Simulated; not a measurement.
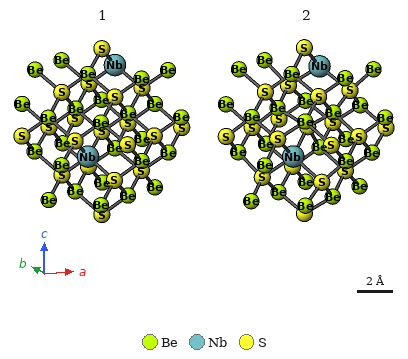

Two geometries of a defect cell of composition Be30Nb2S32, drawn at one scale. One is the start of a relaxation, the other its converged end. Style: ball-and-stick. Shown: the atoms within 5.8 Å of the atom that moves most (axes of the cell of the calculation (origin shifted)), slightly off an axis.

Method: DFT, PBEsol, PAW, plane waves. (plane-wave cutoff 420 eV; k-point mesh 1 × 1 × 1; mesh shifted by (0.25, 0.25, 0.25); collinear spin; atoms relaxed in a fixed cell; force threshold 0.03 eV/Å; at most 80 steps)

Question: Which geometry has the lower energy?

Answer: Structure 2 is the relaxed one. An S atom moves most: 0.36 Å roughly along [1 1 1]. By element the largest moves are S 0.36 Å, Nb 0.14 Å, Be 0.13 Å. The cell stays as it was. Among the contacts that change: Nb–S 2.023 → 2.369 Å, Nb–S 2.069 → 2.350 Å, Nb–S 2.094 → 2.368 Å, Nb–S 2.117 → 2.350 Å. Among the angles between lasting bonds that change: Be–S–Nb 111.3° → 100.6°, Be–S–Nb 108.4° → 98.0°, Be–S–Be 109.8° → 119.9°. Over 5 geometry steps the energy falls by 6.441 eV per cell of the calculation. The largest force component goes from 5.1 to 0.01 eV/Å.

Time and hardware: a run of the PBEsol relaxation behind this (64 atoms in its input) took 1.8 min on 7 threads of Arm Neoverse V2. Launch command: `dft run in.yaml --threads 7 --pin off --max-ram 13300MiB --runs-dir r --events-out ev --progress --plain`. The host was shared with other jobs. The program was a development build.
